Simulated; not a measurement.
Run report: GaIr, band-structure calculation

GaIr (Pm-3m, 2 atoms in the cell), computed with DFT, PBE, all-electron LAPW, scalar-relativistic, no spin polarisation.

Figures and captions count atoms from 1; the log counts them from 0 in places.

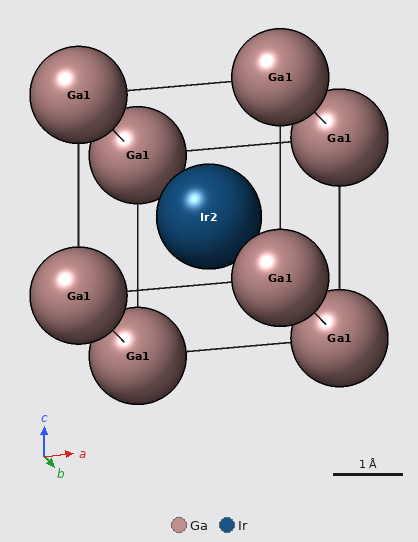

*The structure (spheres-only view of the cell of the calculation, seen at an oblique angle; atoms are numbered from 1 in the order of the input).*

Summary

| quantity | value |
| --- | --- |
| outcome | converged |
| space group (tolerance 0.01 Å) | Pm-3m (221) |
| electrons in bands | 62 |
| free energy | −537926.5548 eV |
| Fermi energy | 24.241 eV |
| pressure | 0.00 GPa |
| electronic character | metal |
| largest force (length of the vector) | under 0.001 eV/Å |
| hardware | 1 thread of Arm Neoverse V1, 24 GiB of memory available, shared host |
| wall time | 65 s |
| peak memory | 0.63 GiB |

Notes

Spin–orbit coupling is left out, which matters for Ir.

The input
```yaml
crystal:
  lattice:
    - [3.056659982, 0.0, 0.0]
    - [0.0, 3.056659982, 0.0]
    - [0.0, 0.0, 3.056659982]
  atoms:
    - { symbol: Ga, position: [0.0, 0.0, 0.0] }
    - { symbol: Ir, position: [0.5, 0.5, 0.5] }
kpoints:
  mp_grid: { grid: [14, 14, 14] }
  band_path:
    path:
      - [0.0, 0.0, 0.0]
      - [0.0, 0.5, 0.0]
      - [0.5, 0.5, 0.0]
      - [0.0, 0.0, 0.0]
      - [0.5, 0.5, 0.5]
      - [0.0, 0.5, 0.0]
      - [0.5, 0.5, 0.5]
      - [0.5, 0.5, 0.0]
    npoints: 14
scf:
  occupations: { method: fermi_dirac, width: 0.05 }
hamiltonian:
  xc: pbe
  pseudopotentials: { kind: all_electron, lapw: { basis_error: 0.0005 } }
output:
  forces: true
  stress: true
  eigenvalues: true
  populations: true
```

Launched with:
```bash
dft run input.yaml --threads 1 --pin off --max-ram 2048MiB --backend cpu --events-out ev --progress --plain --runs-dir out
```

The program's output
```
Ga: projections on atomic orbitals take those of the free atom 1s2 2s2 2p6 3s2 3p6 3d10 4s2 4p1, of charge +0.00 (hamiltonian.pseudopotentials.projection_atoms)
Ir: projections on atomic orbitals take those of the free atom 1s2 2s2 2p6 3s2 3p6 3d10 4s2 4p6 4d10 4f14 5s2 5p6 5d7 6s2, of charge +0.00 (hamiltonian.pseudopotentials.projection_atoms)
LAPW: plane waves up to 8.951 Å⁻¹, error target 5.0e-4 eV per atom; small_component_spin mean_spin; Ga in spheres of 1.291 Å, 21 of its electrons in bands, Dirac shells []; Ir in spheres of 1.356 Å, 41 of its electrons in bands, Dirac shells [] (how accurate: hamiltonian.pseudopotentials.lapw.basis_error, Limitations)
Engine: dft, aarch64-unknown-linux-gnu
Pseudopotentials: kind: all_electron
Pseudopotential: Ga, LAPW, valence charge 21, lapw/all_electron/scalar/gaussian/Ga, Koelling and Harmon's equation, gaussian nucleus
Pseudopotential: Ir, LAPW, valence charge 41, lapw/all_electron/scalar/gaussian/Ir, Koelling and Harmon's equation, gaussian nucleus
Functional definition: PBE
  parameter kappa = 0.804
  parameter beta = 0.06672455060314922
  exchange = pbe_x(kappa = kappa, mu = beta*pi^2/3)
  correlation = pbe_c(beta = beta)
Crystal: 2 atoms, lattice volume = 28.559 Å³
Basis set: ecut = 305.2548563416034 eV, 341 PW (Γ), exchange–correlation at level 2
Bands: 38, of which v1, the nominal top of the filled ones, is band 31 counted from 1 (30 counted from 0)
Symmetry: 48 space group operations
Space group: Pm-3m (ITA 221), of the structure as read, at distance tolerance 3.1e-5 Å
k-points: 120 of 2744
Non-local potential: Ga, projectors of the file, none
Non-local potential: Ir, projectors of the file, none
Initial density: superposition of atomic densities (chi_scale 0.1, normalization cell, long waves kept (reshape's long-wave potential 0.00 eV rms))
Initial wavefunctions: plane waves of lowest kinetic energy (no species holds an atomic orbital)
Functional: x = pbe(κ = 0.804, μ = 0.2195149727645171), c = pbe(β = 0.06672455060314922)
iter 1 solved again at ethr=6.73e-4 eV; its pass at ethr=1.00e-1 eV (dr2=4.18e-1 eV) is discarded
SCF iter   1: F=—  HF=-537926.816935 eV  |F-HF|=—  |Δ(HF+E_count)|=         —  Δρ=3.03e-2  dr2=4.17e-1  ethr=6.73e-4  ⟨swp⟩=2.5  Hψ=28282  notcnv=0
preconditioner: auto → Kerker (q_TF=auto, 3.105 Å⁻¹)  [metal: Δε(μ)=0.027 eV  Ē_g=16.986 eV  σ=0.050 eV  W_gap=0.13  n_scr=18 (ndim 8)  ℏωp=32.6 eV  f_vac=0.000  D(μ)=0.90/eV (n_scr^D=6)]
SCF iter   2: F=—  HF=-537926.603895 eV  |F-HF|=—  |Δ(HF+E_count)|=   2.13e-1  Δρ=1.31e-2  dr2=4.81e-2  ethr=6.73e-4  ⟨swp⟩=2.2  Hψ=13851  notcnv=0
SCF iter   3: F=—  HF=-537926.577973 eV  |F-HF|=—  |Δ(HF+E_count)|=   2.59e-2  Δρ=1.22e-2  dr2=7.19e-2  ethr=7.76e-5  ⟨swp⟩=2.0  Hψ=13158  notcnv=0
SCF iter   4: F=—  HF=-537926.556247 eV  |F-HF|=—  |Δ(HF+E_count)|=         —  Δρ=5.20e-3  dr2=1.19e-2  ethr=7.76e-5  ⟨swp⟩=2.0  Hψ=13407  notcnv=0
the basis was enlarged: its passes take 464.3 KiB over the memory plan, 1 of 1 planned eigensolver slots
SCF iter   5: F=—  HF=-537926.556629 eV  |F-HF|=—  |Δ(HF+E_count)|=   3.82e-4  Δρ=2.85e-3  dr2=4.56e-3  ethr=1.92e-5  ⟨swp⟩=2.0  Hψ=13042  notcnv=0
iter 6 solved again at ethr=4.83e-7 eV; its pass at ethr=7.35e-6 eV (dr2=2.99e-4 eV) is discarded
SCF iter   6: F=—  HF=-537926.554872 eV  |F-HF|=—  |Δ(HF+E_count)|=   1.76e-3  Δρ=9.16e-4  dr2=2.99e-4  ethr=4.83e-7  ⟨swp⟩=2.0  Hψ=22300  notcnv=0
SCF iter   7: F=—  HF=-537926.554808 eV  |F-HF|=—  |Δ(HF+E_count)|=   6.43e-5  Δρ=5.21e-4  dr2=6.06e-5  ethr=4.83e-7  ⟨swp⟩=2.0  Hψ=13040  notcnv=0
SCF iter   8: F=—  HF=-537926.554811 eV  |F-HF|=—  |Δ(HF+E_count)|=   3.16e-6  Δρ=1.58e-4  dr2=6.47e-6  ethr=9.77e-8  ⟨swp⟩=2.0  Hψ=13040  notcnv=0
SCF iter   9: F=—  HF=-537926.554812 eV  |F-HF|=—  |Δ(HF+E_count)|=   6.10e-7  Δρ=3.74e-5  dr2=3.19e-7  ethr=1.04e-8  ⟨swp⟩=2.0  Hψ=13040  notcnv=0
SCF iter  10: F=-537926.554812 eV  HF=-537926.554812 eV  |F-HF|=1.40e-9  |Δ(HF+E_count)|=   2.39e-8  Δρ=1.09e-5  dr2=3.28e-8  ethr=5.15e-10  ⟨swp⟩=2.0  Hψ=13040  notcnv=0
SCF 1 converged in 10 iterations: F = -537926.554812 eV  dr2 = 3.28e-8
```

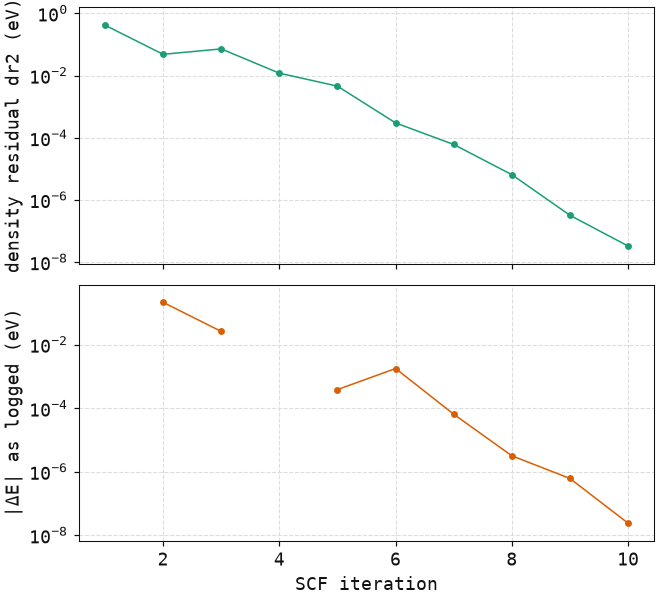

*Convergence of the self-consistent field: density residual dr2 and size of the energy change against the SCF iteration.*

The residual falls almost steadily, with no more than small rises.

```
NSCF: frozen V_eff on 99 k-points
SCF converged after 10 iterations
Free energy (F): -537926.554812 eV
Harris-Foulkes:  -537926.554812 eV  (|F-HF|=1.40e-9)
Internal energy: -537926.549784 eV  (E = F + TS)
E sigma→0 (E₀):  -537926.552298 eV
Entropy (-TS):   -0.005028 eV (-2.514 meV/atom)
Fermi energy:    24.240679 eV
--- Per-component energies (eV) ---
  E_band       = -3688.622695
  E_kinetic    = 602764.150419
  E_xc         = -11537.278569
  E_electrostatic = -1129153.421634  (all electrons and nuclei)
  E_smearing   = -0.005028  (= −TS)
  E_closure    = 0.000000  (closes the sum)
  E_atoms      = -537913.687769  (free atoms, spherical and without spin; not in F)
  Σ components = -537926.554812   (vs F -537926.554812, Δ=0.00e0)
  Basis errors (estimates in eV, not in F): energy 1.4e-4 per atom: plane waves 1.2e-4 (6.0e-5 summed), levels above the bands 7.6e-113, relativity 2.4e-8, radial functions 1.9e-5, core shells 4.1e-7; eigenvalues (radial functions only) 2.6e-6; not estimated: angular momenta, meshes, grids; target (lapw.basis_error) 5.0e-4; muffin-tin radii Ga 1.291 Å, Ir 1.356 Å
--- Forces (eV/Å), atoms counted from 1 ---
  atom   1  Ga    -0.00000000     0.00000000    -0.00000000
  atom   2  Ir    -0.00000000    -0.00000000    -0.00000000
  max |Σ_I F_I| component: 7.66e-30 eV/Å
--- Stress (GPa, compression-positive) ---
       -0.002561      -0.000000      -0.000000
       -0.000000      -0.002561      -0.000000
       -0.000000      -0.000000      -0.002561
  P = ⅓ Tr σ = -0.0026 GPa (-0.026 kbar)
--- Band table (eV; the first three rows and the last of 120) ---
  k-point 0: bands = ["-260.9007", "-260.9007", "-260.8552", "-260.8552", "-260.8552", "-119.9487", "-70.6840", "-70.6840", "-70.6840", "-68.1907", "-32.5635", "-32.5635", "-32.5635", "-32.5388", "-32.5388", "-32.5388", "-32.5069", "-25.0592", "-25.0592", "-25.0592", "8.7261", "8.7261", "8.9517", "8.9517", "8.9517", "11.7477", "19.3296", "19.3296", "22.8223", "22.8223", "22.8223", "27.9951", "27.9951", "27.9951", "33.0164", "36.4437", "36.4437", "41.8167"]
  k-point 1: bands = ["-260.9007", "-260.9007", "-260.8552", "-260.8552", "-260.8552", "-119.9487", "-70.6841", "-70.6840", "-70.6840", "-68.1904", "-32.5635", "-32.5635", "-32.5635", "-32.5388", "-32.5387", "-32.5387", "-32.5070", "-25.0654", "-25.0587", "-25.0587", "8.7288", "8.7369", "8.9494", "8.9494", "8.9530", "11.8466", "19.3451", "19.3550", "22.6674", "22.6674", "22.8249", "27.4125", "28.2482", "28.2482", "33.4662", "36.1553", "36.7884", "41.8653"]
  k-point 2: bands = ["-260.9007", "-260.9007", "-260.8552", "-260.8552", "-260.8552", "-119.9487", "-70.6843", "-70.6840", "-70.6840", "-68.1899", "-32.5637", "-32.5634", "-32.5634", "-32.5388", "-32.5387", "-32.5387", "-32.5070", "-25.0827", "-25.0573", "-25.0573", "8.7365", "8.7668", "8.9430", "8.9430", "8.9566", "12.1407", "19.3890", "19.3925", "22.2870", "22.2870", "22.8322", "26.2397", "28.9242", "28.9242", "34.1255", "35.4664", "37.9625", "41.8067"]
  k-point 119: bands = ["-260.9007", "-260.9007", "-260.8552", "-260.8552", "-260.8552", "-119.9486", "-70.6851", "-70.6851", "-70.6851", "-68.1787", "-32.5644", "-32.5644", "-32.5644", "-32.5381", "-32.5381", "-32.5381", "-32.5073", "-25.1574", "-25.1574", "-25.1574", "8.8157", "8.8157", "8.8157", "9.0913", "9.0913", "17.8816", "17.8816", "17.8816", "22.4777", "24.1340", "24.1340", "27.6520", "27.6520", "27.6520", "30.2417", "31.1838", "31.1838", "31.1838"]
--- Löwdin populations: 2 sites ---
  site symbol       q [e]
     0     Ga     31.2897
     1     Ir     76.6029
  spilling = 0.000995 (of n_electrons = 108.000000)
```

File populations.tsv
```
# site	symbol	l	j	q
# orbitals = lowdin
# n_electrons = 108.000000
# spilling = 0.000995
# projection_atom_Ga: 1s2 2s2 2p6 3s2 3p6 3d10 4s2 4p1
# projection_atom_Ir: 1s2 2s2 2p6 3s2 3p6 3d10 4s2 4p6 4d10 4f14 5s2 5p6 5d7 6s2
0	Ga	0_1S	-	1.999992
0	Ga	0_2S	-	1.999583
0	Ga	0_3S	-	1.990031
0	Ga	0_4S	-	1.052657
0	Ga	1_2P	-	5.999991
0	Ga	1_3P	-	5.996204
0	Ga	1_4P	-	2.259976
0	Ga	2_3D	-	9.991234
1	Ir	0_1S	-	1.999999
1	Ir	0_2S	-	1.999964
1	Ir	0_3S	-	1.999553
1	Ir	0_4S	-	1.995660
1	Ir	0_5S	-	1.946079
1	Ir	0_6S	-	0.555818
1	Ir	1_2P	-	6.000000
1	Ir	1_3P	-	5.999997
1	Ir	1_4P	-	5.999854
1	Ir	1_5P	-	5.986319
1	Ir	2_3D	-	10.000000
1	Ir	2_4D	-	9.999965
1	Ir	2_5D	-	8.119742
1	Ir	3_4F	-	13.999928
```

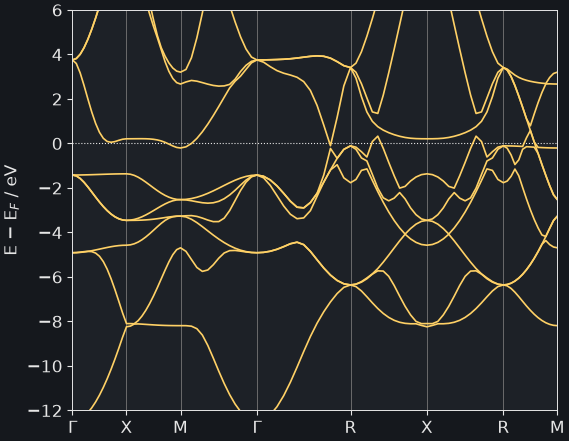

*Band structure along Γ–X–M–Γ–R–X–R–M, with energies from the Fermi level.*

Bands cross the Fermi level: a metal at this level of theory.
